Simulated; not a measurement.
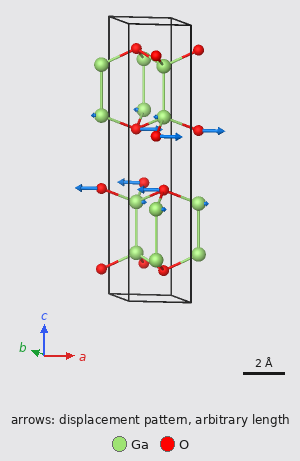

Phonons of crystalline GaO (a generated structure) at 0.98 times its rest volume, space group P6₃/mmc (No. 194), at the zone centre. The optical levels lie at 26 (×3), 75 (×2), 79 (×2), 197, 199, 397, 453 (×4), 454 (×4), 479, 487, 492 cm⁻¹. One mode is drawn. The blue arrows give the relative displacements of the atoms. The picture is a ball-and-stick view of the cell of the calculation, seen slightly off an axis.

Method: DFT PBE, scalar-relativistic, plane waves, PAW. Set-up: plane-wave cutoff 420 eV; k-point mesh 12 × 12 × 2; occupations fixed; no spin polarisation.

Frequencies are those without the non-analytic (LO–TO) term.

To which level does it belong?

The level at 454 cm⁻¹. This is a 4-fold mode (one member of the set is drawn), optical level 8 of 11, counted from below (close levels taken together). All motion is along a; atoms of one kind move against one another, with no net shift of any sublattice; it stretches short Ga–O bonds (1.93 Å); the kinetic energy is shared as O 83 %, Ga 17 %.

Limits of the set-up: without a dispersion correction the spacing of layers or molecules that only dispersion holds together is unreliable.

Run time: the PBE phonon run behind this took 9.1 min of wall time on 2 threads of Intel Xeon at 2.5 GHz (Skylake/Cascade Lake), with a peak memory of 2.1 GiB. Launch command: `dft run input.yaml --threads 2 --pin off --max-ram 6144MiB --backend cpu --events-out ev --progress --plain --runs-dir out`. The host was shared with other jobs. The program was a development build.
